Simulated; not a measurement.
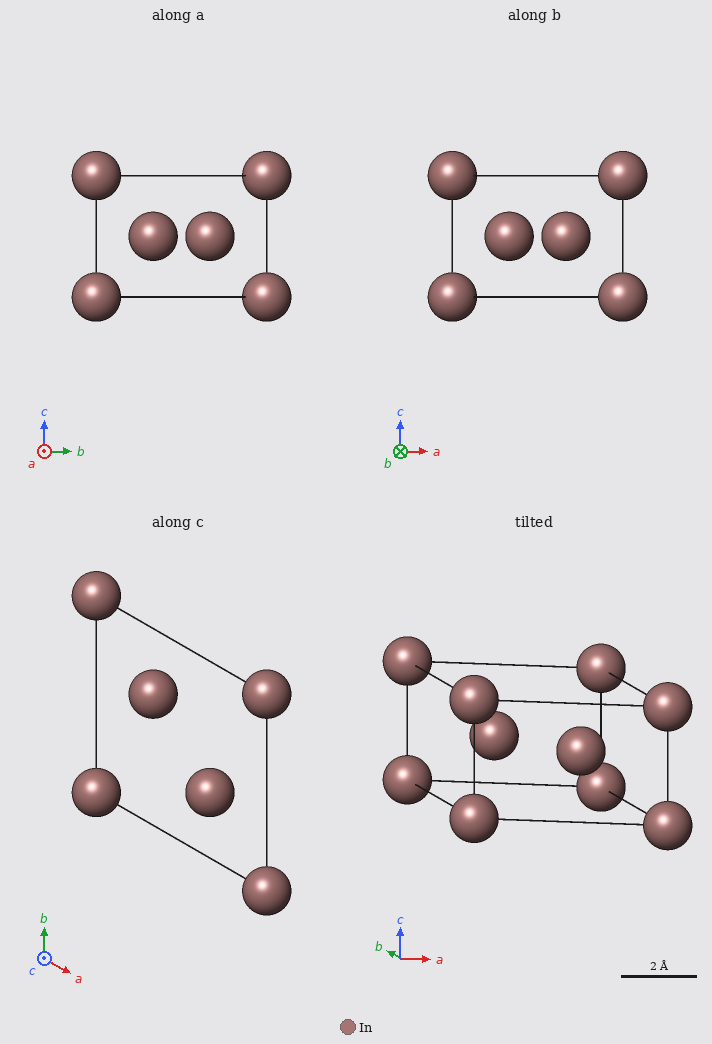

An orthographic spheres-only view of the structure, along the a axis, along the b axis, along the c axis and slightly off an axis. One conventional unit cell is framed, with atoms on its boundary repeated.

Lattice parameters: a = 5.2605 Å, b = 5.2605 Å, c = 3.2469 Å, α = 90.000°, β = 90.000°, γ = 120.000°.

### Set out the cell and atoms as a CIF with its space group and independent sites.

```cif
data_structure
_symmetry_space_group_name_H-M 'P 6/m m m'
_symmetry_Int_Tables_number 191
_cell_length_a 5.2605
_cell_length_b 5.2605
_cell_length_c 3.2469
_cell_angle_alpha 90.000
_cell_angle_beta 90.000
_cell_angle_gamma 120.000
_cell_volume 77.81
loop_
_atom_site_label
_atom_site_type_symbol
_atom_site_symmetry_multiplicity
_atom_site_Wyckoff_symbol
_atom_site_fract_x
_atom_site_fract_y
_atom_site_fract_z
_atom_site_occupancy
In1 In 1 a 0.0000 0.0000 0.0000 1
In2 In 2 d 0.3333 0.6667 0.5000 1
```

Provenance: a structure type filled with this element by a generator (whether the element takes this form wasn't checked). Earlier steps of the study may have refined or changed the cell and positions. It went into a calculation with the program.

The PBEsol equation of state behind this (3 atoms in its input) took 2.7 s on 2 threads (processor not recorded). The program was a development build.
